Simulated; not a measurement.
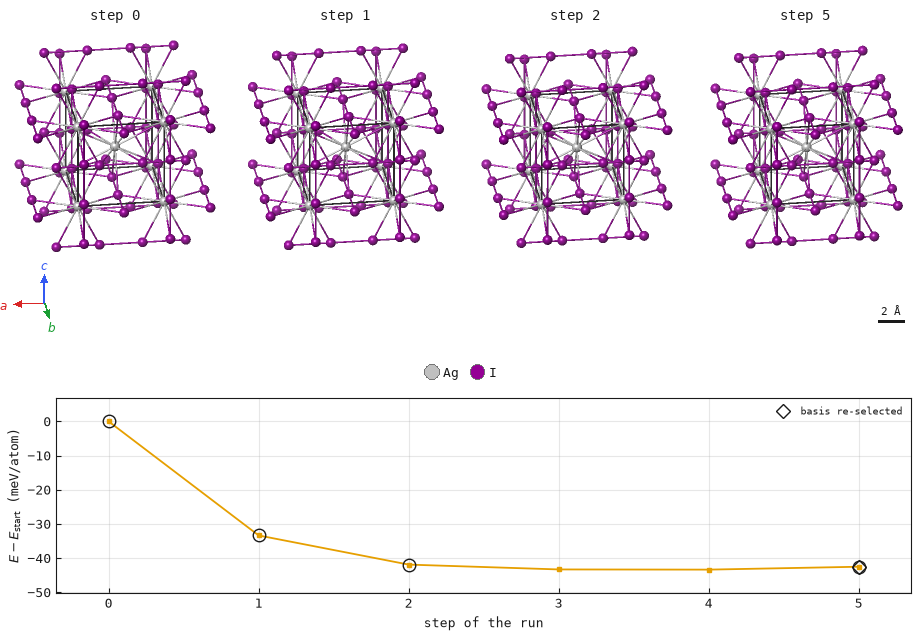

Frames of a relaxation of solid AgI3 (built on the A15_223 type), marked on the history of the run. Style: ball-and-stick. Shown: the cell of the calculation, from a free direction.

Case: A15 type (Pm-3n, No. 223).

The calculation used DFT PBE, scalar-relativistic, plane waves, PAW.

Input
```yaml
crystal:
  lattice:
    - [6.7298606175, 0.0, 0.0]
    - [0.0, 6.7298606175, 0.0]
    - [0.0, 0.0, 6.7298606175]
  atoms:
    - { symbol: Ag, position: [0.0, 0.0, 0.0] }
    - { symbol: Ag, position: [0.5, 0.5, 0.5] }
    - { symbol: I, position: [0.0, 0.5, 0.25] }
    - { symbol: I, position: [0.0, 0.5, 0.75] }
    - { symbol: I, position: [0.25, 0.0, 0.5] }
    - { symbol: I, position: [0.75, 0.0, 0.5] }
    - { symbol: I, position: [0.5, 0.75, 0.0] }
    - { symbol: I, position: [0.5, 0.25, 0.0] }
basis:
  ecutwfc: 420
kpoints:
  mp_grid: { grid: [6, 6, 6] }
hamiltonian:
  xc: pbe
scf:
  occupations: { method: gaussian, width: 0.1 }
output:
  forces: true
  stress: true
  eigenvalues: true
relax:
  adjacent_minimum: "off"
  f_tol: 0.01
  max_steps: 80
  cell: { stress_tol: 0.05 }
```

Launched with:
```bash
dft run input.yaml --threads 1 --pin off --max-ram 2560MiB --backend cpu --events-out ev --progress --plain --runs-dir out
```

### Describe the path.

The atoms keep their places relative to the cell (all moves are under 0.005 Å). The drawn cell changes as follows: a = b = c 6.730 → 6.432 Å (−4.4 %); the volume changes by −12.7 %. Among the contacts that change: Ag1–I3 3.762 → 3.596 Å, I3–I4 3.365 → 3.216 Å. The space group stays Pm-3n (No. 223). Over 4 accepted moves (5 points after the start) the energy falls by 42.5 meV per atom. All forces vanish by symmetry, so only the cell relaxes. The pressure goes from −2.43 to −0.01 GPa. At 1 point the geometry stayed and the basis and grid were re-selected for the new cell (energy shift of 0.8 meV per atom at most each time). The run took 85 s on 1 thread of Intel(R) Xeon(R) 6975P-C (Granite Rapids), on a shared host, peak memory 0.75 GiB. Energy changes below include the shifts from bases selected anew. From step 0 to 1: volume −7.1 %, energy −33.3 meV per atom. From step 1 to 2: volume −8.3 %, energy −8.5 meV per atom. From step 2 to 5: volume +2.5 %, energy −0.6 meV per atom.

```
step  E − E(0), meV/atom  pressure, GPa  volume, Å³/atom                      note
   0                0.00          -2.43           38.100                          
   1              -33.34          -1.36           35.388                          
   2              -41.87           0.67           32.468                          
   3              -43.28          -0.09           33.380                          
   4              -43.34           0.00           33.269                          
   5              -42.49          -0.01           33.269  same geometry, new basis
```
